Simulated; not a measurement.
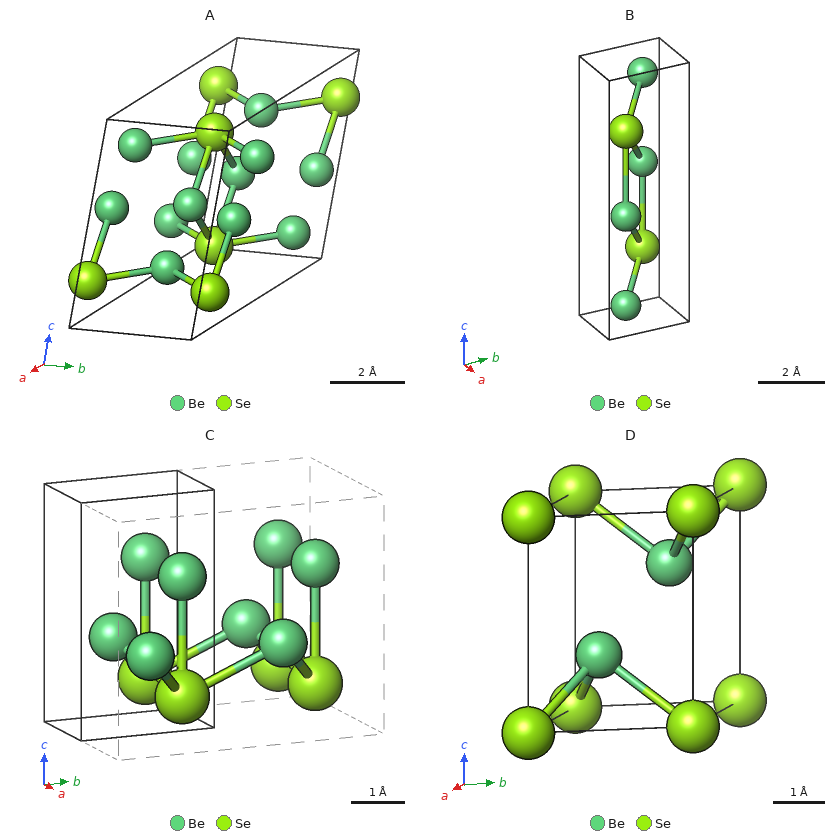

Four structures of Be2Se, each relaxed to rest (conventional cells in solid outline, small ones repeated, each panel with its own scale). Method: DFT PBE, scalar-relativistic, plane waves, PAW, without spin polarisation.

**Give the type and space group of each panel.**

A: 12 atoms a cell on a base-centred monoclinic lattice, C2/m; B: 6 atoms a cell on a primitive hexagonal lattice, P6_3/mmc; C: 3 atoms a cell on a primitive hexagonal lattice, P3m1; D: 3 atoms a cell on a primitive hexagonal lattice, P-3m1.

**Rank them by energy, lowest first.**

A, then C (+253 meV/atom), D (+416 meV/atom) and B (+477 meV/atom), energies at zero smearing.

**Collect the results in a table.**

| panel | structure | E − E(lowest) (meV/atom) | volume (Å³/atom) | gap (eV) |
| --- | --- | --- | --- | --- |
| A | C2/m | 0 | 15.0 | metal |
| C | P3m1 | 253 | 15.3 | metal |
| D | P-3m1 | 416 | 14.0 | metal |
| B | P6_3/mmc | 477 | 13.9 | metal |

Some of these may be structure types tried for this composition rather than known phases, and the most stable form need not be among them. Gaps are taken on the k-mesh, the band path or extra points of each run.

Time and hardware: 4 timed runs behind this (PBE cell relaxation; inputs of 3 to 6 atoms) needed 39 s to 2.8 min of wall time each, on one thread of AMD EPYC 7R43 (Zen 3) or Arm Neoverse V1. Launch command: `dft run input.yaml --threads 1 --pin off --max-ram 2560MiB --backend cpu --events-out ev --progress --plain --runs-dir out`. The hosts were shared, and the program was a development build.
